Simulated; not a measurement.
System: ZnS.

Method: relaxed lattice of one prototype by several density functionals, zero stress, symmetry kept, spin-unpolarised plane waves.

```tsv
setting	value
prototype	NiAs
atoms in cell	4
periodic directions	3
```

Predict the volume per atom by functional. The cases: PBE; HSE06; r2SCAN; PBEsol; LDA.

The least value, 15.521 Å³, is that of LDA, and the largest, 16.818 Å³, that of PBE. In rising order: LDA (15.521), PBEsol (16.004), r2SCAN (16.404), HSE06 (16.549), PBE (16.818), in Å³. The lattice constant a, in Å, is 3.624 for PBE, 3.600 for HSE06, 3.590 for r2SCAN, 3.565 for PBEsol and 3.530 for LDA. The lattice constant c, in Å, is 5.914 for PBE, 5.899 for HSE06, 5.880 for r2SCAN, 5.817 for PBEsol and 5.752 for LDA.

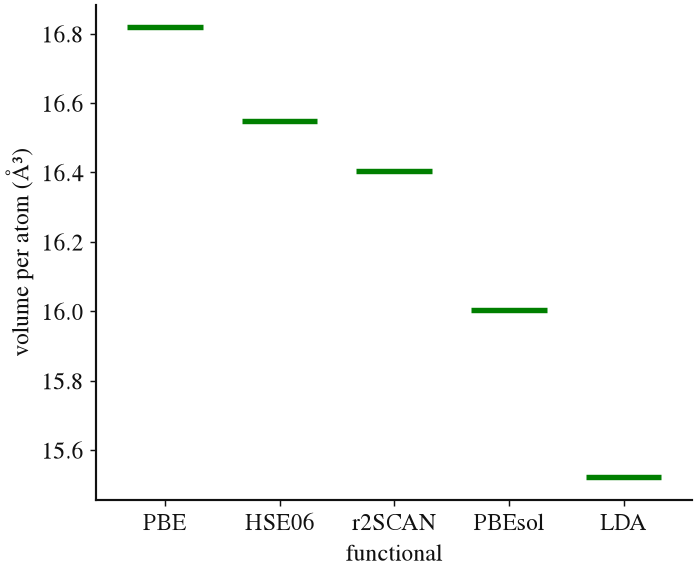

Time and hardware: 5 timed runs behind this (inputs of 4 atoms) needed 19 s to 3.5 min of wall time each (median 28 s), on 2 threads of Arm Neoverse N1. The hosts were shared, and the program was a development build.
